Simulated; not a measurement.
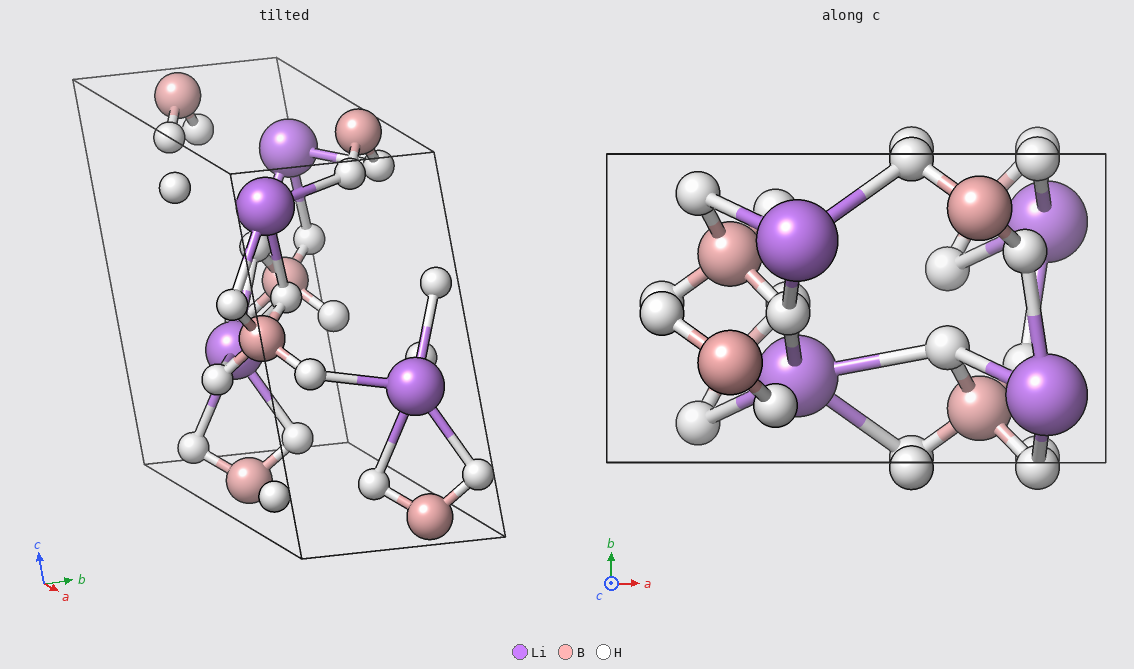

Shown here is a ball-and-stick view of the crystal, taken slightly off an axis and along the c axis. The parallelepiped is the conventional unit cell.

LiBH4, space group Cc (No. 9), a = 7.488 Å, b = 4.112 Å, c = 7.398 Å, α = 90.00°, β = 117.37°, γ = 90.00°. Provenance: a structure type filled with these elements by a generator (whether the compound takes this form wasn't checked). Earlier steps of the study may have refined or changed the cell and positions. It went into a calculation with the program.

This one geometry was computed with an electronic-structure code (DFT, plane waves, PAW) at three levels of theory: PBE, LDA and r2SCAN.

Q: Which level gives the highest pressure at this volume, and what does that say about its equilibrium volume?

A: Highest: PBE (0.0 GPa), which points to the largest equilibrium volume. Lowest, with the smallest volume: LDA (-1.9 GPa). Levels within 0.5 GPa of each other can't be told apart.

Q: How does the band gap change with the level of theory?

A: LDA: a gap of 6.04 eV, indirect; PBE: a gap of 6.48 eV, indirect; r2SCAN: a gap of 7.00 eV, indirect.

Q: Collect the results in a table.

A:
| level | cutoff (eV) | k-mesh of the run's cell | gap (eV) | pressure (GPa) |
| --- | --- | --- | --- | --- |
| PBE | 420 | 6×6×4 | 6.48 | 0.0 |
| LDA | 420 | 6×6×4 | 6.04 | -1.9 |
| r2SCAN | 500 | 6×6×4 | 7.00 | -1.1 |

Gaps are taken on the k-mesh, the band path or extra points of each run.

Wall time of the runs with 12 atoms in the input: LDA single point, 17 s; PBE single point, 18 s; r2SCAN single point, 33 s. They ran on 4 threads of Arm Neoverse V2. Launch command: `dft run input.yaml --threads 4 --pin off --max-ram 8192MiB --backend cpu --events-out ev --progress --plain --runs-dir out`. The times give a sense of scale, and aren't a controlled comparison. The hosts were shared, and the program was a development build.
